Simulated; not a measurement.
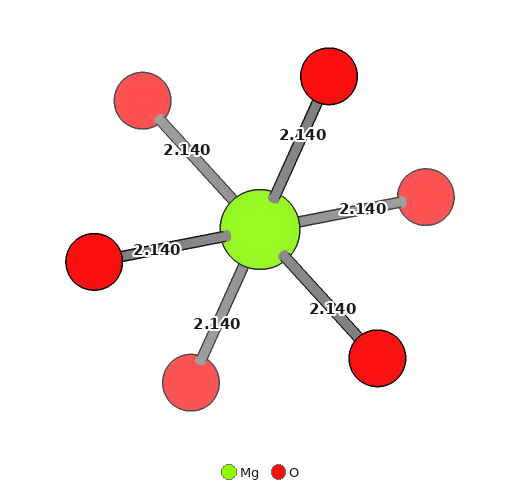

The surroundings of site Mg1 (at 0.000, 0.000, 0.000) in MgO in space group P6_3/mmc, with bond lengths in Å.

Origin of the cell: coordinates from a relaxation with the program, DFT PBE, scalar-relativistic, plane waves, PAW; the starting structure was generated, so it need not be a known form of this composition.

```
CELL_PARAMETERS angstrom
2.95798 0.00000 0.00000
-1.47899 2.56168 0.00000
0.00000 0.00000 5.15619
ATOMIC_POSITIONS crystal
Mg 0.00000 0.00000 0.00000
Mg 0.00000 0.00000 0.50000
O 0.33333 0.66667 0.75000
O 0.66667 0.33333 0.25000
```

Bond valence s = exp((R0 − d)/b), R0 fitted to published crystal structures with b = 0.37 Å; R0 in Å: Mg2+–O 1.677.

**Calculate the bond-valence sum of Mg1 from the bonds drawn.**

6 × 0.286 = 1.72 v.u., against a formal valence of 2: underbonded (bonds long for this ion) by 0.28.

**And over the whole structure?**

```
site              x, y, z  formal valence  bond-valence sum  difference
 Mg1  0.000, 0.000, 0.000              +2              1.76       -0.24
  O1  0.333, 0.667, 0.750              −2              1.76       -0.24
```

These sums include all anions within 5 Å. The global instability index (root mean square of the differences over all atoms) is 0.24 v.u.: above 0.2, which by the usual rule of thumb marks a strained structure, or a parameter that doesn't suit the bond. Cells relaxed with PBE tend to have slightly long bonds, which would lower such sums; a cell held at other lengths needn't follow.

The PBE cell relaxation behind this (4 atoms in its input) took 12 s of wall time on one thread of Arm Neoverse V1, with a peak memory of 0.33 GiB. Command: `dft run input.yaml --threads 1 --pin off --max-ram 2048MiB --backend cpu --events-out ev --progress --plain --runs-dir out`. The host was shared, and the program was a development build.
